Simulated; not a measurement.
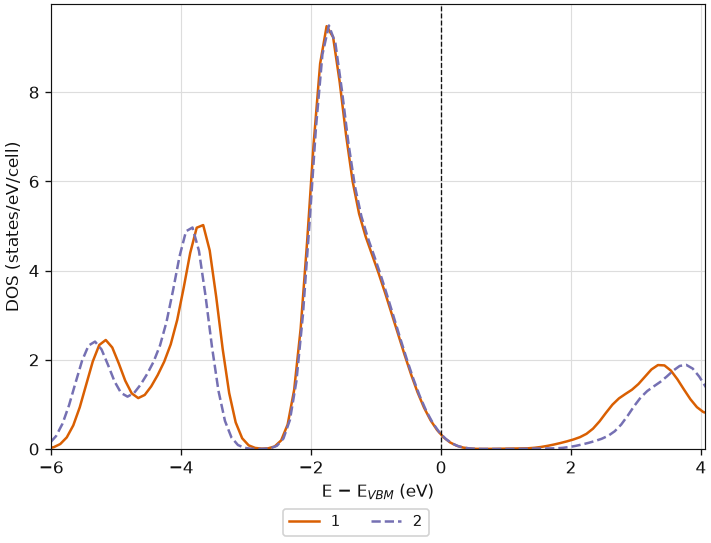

Total densities of states of CuI (zincblende type before straining), space group R3m, 2 atoms in the primitive cell, relaxed with r2SCAN, then under +3.35 % shear 111 strain (a = 4.260 Å, c = 10.784 Å (hexagonal axes)), by two methods on the same cell. The DOS curves are built from the levels of the k mesh with Gaussians 0.55 eV wide, which also blur the band edges; ripples of that width can come from the mesh. Each is counted from its own valence-band top.

Which curve is which? The methods: PBE, r2SCAN.

1 is PBE; 2 is r2SCAN. PBE gives a gap of 1.06 eV and r2SCAN gives a gap of 1.55 eV.

Settings. PBE: built-in PAW set, no spin polarisation, no spin-orbit coupling, 8×8×8 k mesh, 420 eV cutoff, Fermi-Dirac smearing of 0.02 eV. r2SCAN: built-in PAW set, no spin polarisation, no spin-orbit coupling, 8×8×8 k mesh, 500 eV cutoff, fixed occupations.

Gaps are the smallest over all k points computed. Spin-orbit coupling is left out, which matters for I. LDA, GGA and most meta-GGA functionals understate gaps. r2SCAN: the PAW data sets were made with another functional.

Wall-clock times with 2 atoms in the input: PBE single point, 6.9 s; r2SCAN single point, 16 s. They ran on 4 threads (processor not recorded). The times give a sense of scale, and aren't a controlled comparison. The program was a development build.
